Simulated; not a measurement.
Consider MoSe2.

Input

```
crystal:
  lattice:
    - [3.1731808965, 0.0, 0.0]
    - [-1.5865904483, 2.7480552672, 0.0]
    - [0.0, 0.0, 12.5643177857]
  atoms:
    - { symbol: Mo, position: [0.3333333333, 0.6666666667, 0.25] }
    - { symbol: Mo, position: [0.6666666667, 0.3333333333, 0.75] }
    - { symbol: Se, position: [0.6666666667, 0.3333333333, 0.3846447602] }
    - { symbol: Se, position: [0.6666666667, 0.3333333333, 0.1153552398] }
    - { symbol: Se, position: [0.3333333333, 0.6666666667, 0.8846447602] }
    - { symbol: Se, position: [0.3333333333, 0.6666666667, 0.6153552398] }
kpoints:
  mp_grid: { grid: [12, 12, 2] }
  band_path:
    path:
      - [0.0, 0.0, 0.0]
      - [0.5, 0.0, 0.0]
      - [0.3333333333, 0.3333333333, 0.0]
      - [0.0, 0.0, 0.5]
      - [0.5, 0.0, 0.5]
      - [0.3333333333, 0.3333333333, 0.5]
      - [0.184896, 0.1875, 0.0]
    npoints: 1
hamiltonian:
  xc: r2scan
scf:
  occupations: { method: fermi_dirac, width: 0.02 }
  n_extra_bands: 10
magnetization:
  noncollinear: true
  spin_orbit: true
output:
  forces: true
  stress: true
  eigenvalues: true
  write_density: true
  write_potential: true
  elf: true
  volumetric_format: npy
```

Below, planes, directions and counts refer to the conventional cell (a = 3.17 Å, b = 3.17 Å, c = 12.56 Å, α = 90.00°, β = 90.00°, γ = 120.00°).

Space group P6₃/mmc; started from the 2H (MoS2) bulk prototype, which need not be the ambient phase; changed on purpose from its base cell (hydrostatic strain -4.0%); computed pressure about 11 GPa in this cell.

The calculation used DFT, r2SCAN with spin-orbit coupling, plane waves, PAW.

> What will maps of the valence pseudo-density and electron localisation function show?

Mo–Se (2.49 Å): ρ is about 0.57 e/Å³ halfway; the ELF is about 0.50 at the midpoint.

> Does the calculation give a band gap?

It is gapped, with a Kohn–Sham gap of 0.79 eV at the computed k-points (the band edges may lie off the mesh, which would make the gap smaller).

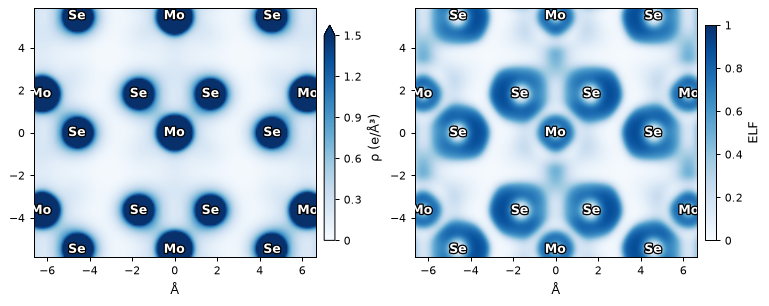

Computed valence pseudo-density and electron localisation function on the (110) plane of the conventional cell, in this order. 

The density is the valence pseudo-density of a PAW calculation; it isn't the true density close to the nuclei.

Time and hardware: the run behind this (6 atoms in its input) took 19 s of wall time on one NVIDIA H100 GPU, with 2 threads of AMD EPYC 7R13 (Zen 3). The host was shared, and the program was a development build.
